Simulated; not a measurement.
# A homologous series of junctions, from (CF2)2 chain with isocyanide ends, between Ag (111) faces with adatoms

Wanted: G and thermopower along the series, and a fit against length.

Method: DFT PBE, plane waves, PAW; relaxation of a junction, electrodes held but for their tips, in the first sound run; inputs show where later runs differ.

## 1. The structure

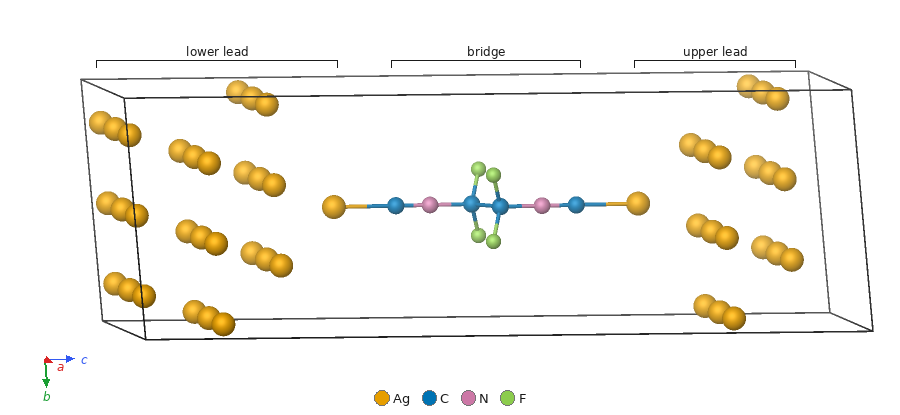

The starting structure, seen from the side, with the c axis across the page (silver orange, carbon blue, nitrogen pink, fluorine green).

The cell holds 57 atoms: 47 Ag, 4 C, 2 N and 4 F. Cell: a = 8.803 Å, b = 8.803 Å, c = 24.135 Å, α = 90.0°, β = 90.0°, γ = 60.0°. Electrodes: Ag (111) 3x3 face with an adatom; the apex atoms were set 10.095 Å apart; the free molecule is [C-]#[N+]C(F)(F)C(F)(F)[N+]#[C-]. Regions: lower lead, 28 atoms (28 Ag); bridge, 10 atoms (4 C, 2 N and 4 F); upper lead, 19 atoms (19 Ag). The structure is stacked along c, and the current runs across the ab planes.

## 2. Relaxation of the scattering region, 57 atoms, molecule perfluoroalkane C2, isocyanide ends, units 2

The bridge and the electrodes' tips relax, while 45 atoms stay at the lead's spacing, so that the ends still repeat as a lead.

The input, input.yaml:

```yaml
crystal:
  lattice:
    - [8.8034794258, 0.0, 0.0]
    - [4.4017397129, 7.6240368244, 0.0]
    - [0.0, 0.0, 24.1354529665]
  atoms:
    - { symbol: Ag, position: [0.833333333, 0.833333333, 0.0] }
    - { symbol: Ag, position: [0.833333333, 0.166666667, 0.0] }
    - { symbol: Ag, position: [0.833333333, 0.5, 0.0] }
    - { symbol: Ag, position: [0.166666667, 0.833333333, 0.0] }
    - { symbol: Ag, position: [0.166666667, 0.166666667, 0.0] }
    - { symbol: Ag, position: [0.166666667, 0.5, 0.0] }
    - { symbol: Ag, position: [0.5, 0.833333333, 0.0] }
    - { symbol: Ag, position: [0.5, 0.166666667, 0.0] }
    - { symbol: Ag, position: [0.5, 0.5, 0.0] }
    - { symbol: Ag, position: [0.944444444, 0.944444444, 0.099273199] }
    - { symbol: Ag, position: [0.944444444, 0.277777778, 0.099273199] }
    - { symbol: Ag, position: [0.944444444, 0.611111111, 0.099273199] }
    - { symbol: Ag, position: [0.277777778, 0.944444444, 0.099273199] }
    - { symbol: Ag, position: [0.277777778, 0.277777778, 0.099273199] }
    - { symbol: Ag, position: [0.277777778, 0.611111111, 0.099273199] }
    - { symbol: Ag, position: [0.611111111, 0.944444444, 0.099273199] }
    - { symbol: Ag, position: [0.611111111, 0.277777778, 0.099273199] }
    - { symbol: Ag, position: [0.611111111, 0.611111111, 0.099273199] }
    - { symbol: Ag, position: [0.055555556, 0.055555556, 0.198546397] }
    - { symbol: Ag, position: [0.055555556, 0.388888889, 0.198546397] }
    - { symbol: Ag, position: [0.055555556, 0.722222222, 0.198546397] }
    - { symbol: Ag, position: [0.388888889, 0.055555556, 0.198546397] }
    - { symbol: Ag, position: [0.388888889, 0.388888889, 0.198546397] }
    - { symbol: Ag, position: [0.388888889, 0.722222222, 0.198546397] }
    - { symbol: Ag, position: [0.722222222, 0.055555556, 0.198546397] }
    - { symbol: Ag, position: [0.722222222, 0.388888889, 0.198546397] }
    - { symbol: Ag, position: [0.722222222, 0.722222222, 0.198546397] }
    - { symbol: Ag, position: [0.5, 0.5, 0.290870472] }
    - { symbol: C, position: [0.466479443, 0.500000273, 0.377919888] }
    - { symbol: "N", position: [0.447941801, 0.500000424, 0.426060225] }
    - { symbol: C, position: [0.424338033, 0.500000369, 0.48478966] }
    - { symbol: F, position: [0.411162777, 0.357210808, 0.499250624] }
    - { symbol: F, position: [0.268373118, 0.642789752, 0.499250678] }
    - { symbol: C, position: [0.575661035, 0.500000369, 0.515210324] }
    - { symbol: F, position: [0.588836196, 0.642790034, 0.500749395] }
    - { symbol: F, position: [0.731625922, 0.357211046, 0.500749251] }
    - { symbol: "N", position: [0.55205742, 0.500000102, 0.573939763] }
    - { symbol: C, position: [0.533520059, 0.500000066, 0.622080095] }
    - { symbol: Ag, position: [0.5, 0.5, 0.709129528] }
    - { symbol: Ag, position: [0.277777778, 0.277777778, 0.801453603] }
    - { symbol: Ag, position: [0.277777778, 0.611111111, 0.801453603] }
    - { symbol: Ag, position: [0.277777778, 0.944444444, 0.801453603] }
    - { symbol: Ag, position: [0.611111111, 0.277777778, 0.801453603] }
    - { symbol: Ag, position: [0.611111111, 0.611111111, 0.801453603] }
    - { symbol: Ag, position: [0.611111111, 0.944444444, 0.801453603] }
    - { symbol: Ag, position: [0.944444444, 0.277777778, 0.801453603] }
    - { symbol: Ag, position: [0.944444444, 0.611111111, 0.801453603] }
    - { symbol: Ag, position: [0.944444444, 0.944444444, 0.801453603] }
    - { symbol: Ag, position: [0.388888889, 0.388888889, 0.900726801] }
    - { symbol: Ag, position: [0.388888889, 0.722222222, 0.900726801] }
    - { symbol: Ag, position: [0.388888889, 0.055555556, 0.900726801] }
    - { symbol: Ag, position: [0.722222222, 0.388888889, 0.900726801] }
    - { symbol: Ag, position: [0.722222222, 0.722222222, 0.900726801] }
    - { symbol: Ag, position: [0.722222222, 0.055555556, 0.900726801] }
    - { symbol: Ag, position: [0.055555556, 0.388888889, 0.900726801] }
    - { symbol: Ag, position: [0.055555556, 0.722222222, 0.900726801] }
    - { symbol: Ag, position: [0.055555556, 0.055555556, 0.900726801] }
kpoints:
  mp_grid: { grid: [2, 2, 1] }
scf:
  occupations: { method: fermi_dirac, width: 0.1 }
hamiltonian:
  xc: pbe
relax:
  constraints:
    - { sites: [0, 1, 2, 3, 4, 5, 6, 7, 8, 9, 10, 11, 12, 13, 14, 15, 16, 17, 18, 19, 20, 21, 22, 23, 24, 25, 26, 39, 40, 41, 42, 43, 44, 45, 46, 47, 48, 49, 50, 51, 52, 53, 54, 55, 56] }
  f_tol: 0.05
  max_steps: 35
```

Run with:

```
$ dft run input.yaml --threads 16 --pin off --max-ram 61440MiB --backend cuda --events-out ev --progress --plain --runs-dir out --max-vram 78GiB
```

Numbers of over 12 decimals in the logs are rounded to 6 here.

The program printed:

```text
Warning: the atoms were moved onto the symmetric positions of the space group found under crystal.symmetry.tolerance 1.0e-5 (fractional; no operation is sought that the atoms, as they stand in a round, miss by more than twice it, and no atom is moved by as much as it), and the run uses the moved positions. Before a round's move an operation carried an atom to 7.19e-6 Å from where it should land, the largest such dist [...]
[...]
SCF 1 converged in 10 iterations: F = -361746.110433 eV  dr2 = 5.69e-5
[...]
SCF 2 converged in 5 iterations: F = -361746.205937 eV  dr2 = 1.60e-5
[...]
SCF 3 converged in 6 iterations: F = -361746.242494 eV  dr2 = 3.56e-6
[...]
SCF 4 converged in 7 iterations: F = -361746.245981 eV  dr2 = 8.33e-8
[...]
SCF 5 converged in 8 iterations: F = -361746.248760 eV  dr2 = 2.16e-8
[...]
SCF 6 converged in 5 iterations: F = -361746.251649 eV  dr2 = 2.00e-5
[...]
SCF 7 converged in 6 iterations: F = -361746.252591 eV  dr2 = 3.43e-8
[...]
SCF converged after 6 iterations
[...]
max |Σ_I F_I| component: 4.16e-17 eV/Å
--- Relaxed structure (7 steps of the walk, 7 accepted, 0 SCFs on fresh bases) ---
  F+E_penalty+E_count = -361746.25259099 eV   max|allowed force component| = 4.710e-2 eV/Å
  atoms:
    - { symbol: Ag, position: [0.833333, 0.833333333, 2.3860056201955363e-17] }
    - { symbol: Ag, position: [0.833333, 0.166667, 2.3860056201955363e-17] }
    - { symbol: Ag, position: [0.833333, 0.5, 2.3860056201955363e-17] }
    - { symbol: Ag, position: [0.166667, 0.833333333, 2.3860056201955363e-17] }
    - { symbol: Ag, position: [0.166667, 0.166667, 2.3860056201955363e-17] }
    - { symbol: Ag, position: [0.166667, 0.5, 2.3860056201955363e-17] }
    - { symbol: Ag, position: [0.500000, 0.833333333, 2.3860056201955363e-17] }
    - { symbol: Ag, position: [0.5, 0.166667, 2.3860056201955363e-17] }
    - { symbol: Ag, position: [0.500000, 0.5, 2.3860056201955363e-17] }
    - { symbol: Ag, position: [0.944444, 0.944444444, 0.099273] }
    - { symbol: Ag, position: [0.944444, 0.277778, 0.099273] }
    - { symbol: Ag, position: [0.944444, 0.611111111, 0.099273] }
    - { symbol: Ag, position: [0.277778, 0.944444444, 0.099273] }
    - { symbol: Ag, position: [0.277778, 0.277778, 0.099273] }
    - { symbol: Ag, position: [0.277778, 0.611111111, 0.099273] }
    - { symbol: Ag, position: [0.611111111, 0.944444444, 0.099273] }
    - { symbol: Ag, position: [0.611111111, 0.277778, 0.099273] }
    - { symbol: Ag, position: [0.611111, 0.611111111, 0.099273] }
    - { symbol: Ag, position: [0.055556, 0.055556, 0.198546] }
    - { symbol: Ag, position: [0.055556, 0.388888889, 0.198546] }
    - { symbol: Ag, position: [0.055556, 0.722222, 0.198546] }
    - { symbol: Ag, position: [0.388889, 0.055556, 0.198546] }
    - { symbol: Ag, position: [0.388889, 0.388888889, 0.198546] }
    - { symbol: Ag, position: [0.388889, 0.722222, 0.198546] }
    - { symbol: Ag, position: [0.722222, 0.055556, 0.198546] }
    - { symbol: Ag, position: [0.722222, 0.388888889, 0.198546] }
    - { symbol: Ag, position: [0.722222, 0.722222, 0.198546] }
    - { symbol: Ag, position: [0.500073, 0.500126, 0.291193] }
    - { symbol: C, position: [0.488205, 0.500044, 0.377392] }
    - { symbol: N, position: [0.457798, 0.500021, 0.425240] }
    - { symbol: C, position: [0.424958, 0.499991, 0.481912] }
    - { symbol: F, position: [0.414975, 0.355528, 0.495262] }
    - { symbol: F, position: [0.270488, 0.644412, 0.495275] }
    - { symbol: C, position: [0.575042, 0.500009, 0.518088] }
    - { symbol: F, position: [0.585025, 0.644472, 0.504738] }
    - { symbol: F, position: [0.729512, 0.355588, 0.504725] }
    - { symbol: N, position: [0.542202, 0.499979, 0.574760] }
    - { symbol: C, position: [0.511795, 0.499956, 0.622608] }
    - { symbol: Ag, position: [0.499927, 0.499874, 0.708807] }
    - { symbol: Ag, position: [0.277778, 0.277778, 0.801454] }
    - { symbol: Ag, position: [0.277778, 0.611111111, 0.801454] }
    - { symbol: Ag, position: [0.277778, 0.944444444, 0.801454] }
    - { symbol: Ag, position: [0.611111111, 0.277778, 0.801454] }
    - { symbol: Ag, position: [0.611111, 0.611111111, 0.801454] }
    - { symbol: Ag, position: [0.611111111, 0.944444444, 0.801454] }
    - { symbol: Ag, position: [0.944444, 0.277778, 0.801454] }
    - { symbol: Ag, position: [0.944444, 0.611111111, 0.801454] }
    - { symbol: Ag, position: [0.944444, 0.944444444, 0.801454] }
    - { symbol: Ag, position: [0.388889, 0.388888889, 0.900727] }
    - { symbol: Ag, position: [0.388889, 0.722222, 0.900727] }
    - { symbol: Ag, position: [0.388889, 0.055556, 0.900727] }
    - { symbol: Ag, position: [0.722222, 0.388888889, 0.900727] }
    - { symbol: Ag, position: [0.722222, 0.722222, 0.900727] }
    - { symbol: Ag, position: [0.722222, 0.055556, 0.900727] }
    - { symbol: Ag, position: [0.055556, 0.388888889, 0.900727] }
    - { symbol: Ag, position: [0.055556, 0.722222, 0.900727] }
    - { symbol: Ag, position: [0.055556, 0.055556, 0.900727] }
```

The job ended after 9.2 s (1 × NVIDIA GB200 with 16 threads of Arm Neoverse V2, shared host; peak memory 1.6 GiB; 28 s of CPU time).

This run has no spin polarisation although its electron count is odd.

The steps of the relaxation:

| step | energy less that of the first step (eV) | largest force component (eV/Å) |
| --- | --- | --- |
| 1 | 0.0000 | 1.9380 |
| 2 | -0.0955 | 0.8523 |
| 3 | -0.1321 | 0.1198 |
| 4 | -0.1355 | 0.1593 |
| 5 | -0.1383 | 0.2473 |
| 6 | -0.1412 | 0.1025 |
| 7 | -0.1422 | 0.0471 |

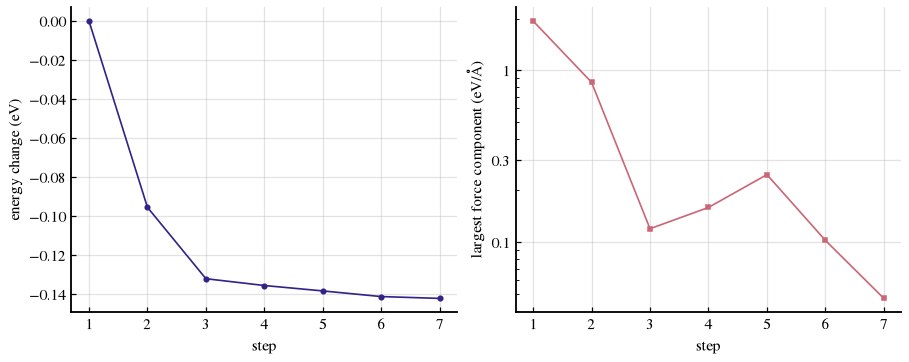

Energy and largest force along the relaxation.

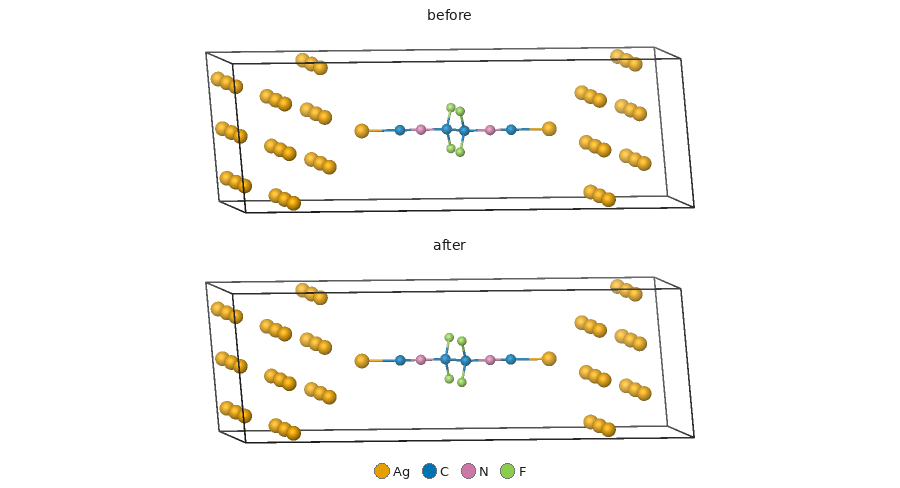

The structure before and after the relaxation, drawn at the same scale.

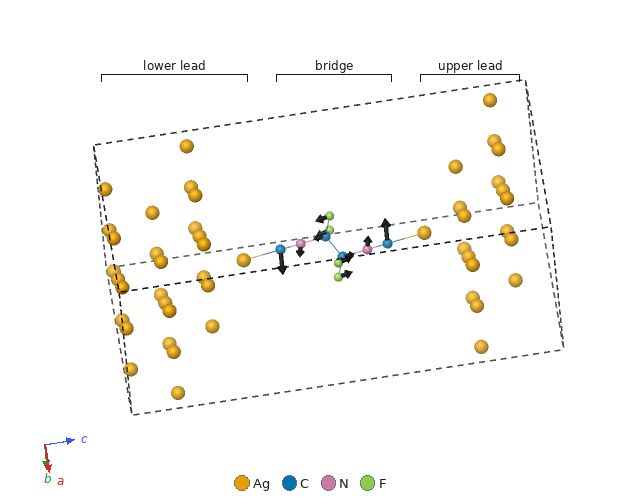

Displacements in the relaxation, exaggerated; the longest in the cell stands for 0.19 Å.

The atoms that moved most (Å):

| atom | dx | dy | dz | length |
| --- | --- | --- | --- | --- |
| C29 | 0.191 | 0.000 | -0.013 | 0.192 |
| C38 | -0.191 | 0.000 | 0.013 | 0.192 |
| F32 | 0.026 | -0.013 | -0.096 | 0.101 |
| F35 | -0.026 | 0.013 | 0.096 | 0.101 |
| F36 | -0.026 | -0.012 | 0.096 | 0.100 |
| F33 | 0.026 | 0.012 | -0.096 | 0.100 |
| N30 | 0.087 | 0.000 | -0.020 | 0.089 |
| N37 | -0.087 | 0.000 | 0.020 | 0.089 |

This step gave:

```
energy at zero smearing : -361745.8241 eV
```

The largest force component on a free atom ends at 0.047 eV/Å, under the limit of 0.05. The apex atoms end 10.08 Å apart, and their nearest bridge atoms lie at 2.08 Å (Ag–C) and 2.08 Å (Ag–C).

(Part 1 of 5 ends here.)

[Logs are printed without paths, hosts, clocks, repeated set-up lines and the standing remarks that a program may print on its own settings, such as how far it seeks lower states.]

[Hosts, paths, dates, database ids (printed as entryN), source tags and the programs' standing remarks are cut or masked in the printed files.]
